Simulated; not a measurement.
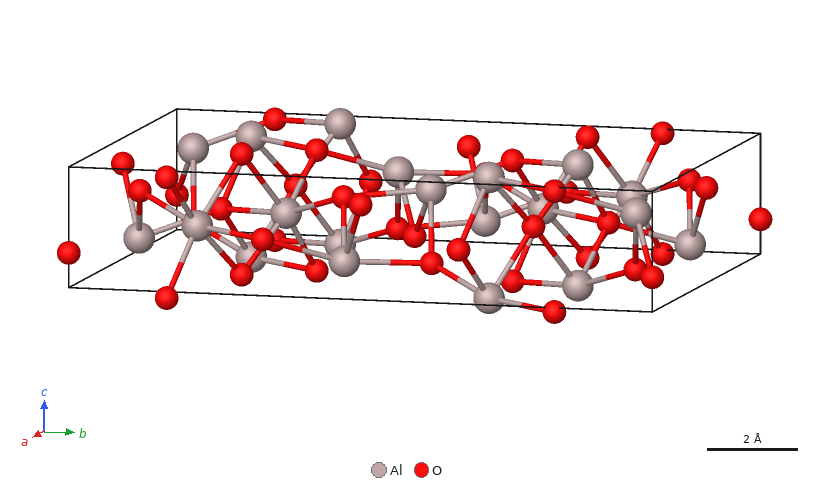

The image is a ball-and-stick drawing of a crystal, viewed slightly off an axis. The wireframe shows the conventional unit cell.

Al$_{2}$O$_{3}$, space group Fdd2 (No. 43), a = 9.02 Å, b = 13.57 Å, c = 2.74 Å, α = 90.00°, β = 90.00°, γ = 90.00°.

The numbers come from DFT, PBEsol, plane waves, PAW, using a kinetic-energy cutoff of 420 eV, k-points about 0.26 Å⁻¹ apart, Fermi-Dirac smearing of 0.03 eV, no spin polarisation.

> Is the electronic structure metallic or gapped?

An insulator at this level, with a gap of 4.53 eV, direct.

The initial geometry was a structure type filled with these elements by a generator (whether the compound takes this form wasn't checked). This is the structure after a relaxation with DFT, PBEsol, plane waves, PAW.

Run time: the PBEsol relaxation behind this (10 atoms in its input) took 1.8 min on 4 threads of Arm Neoverse V1, with a peak memory of 0.53 GiB. The host was shared, so the time is rough. The program was a development build.
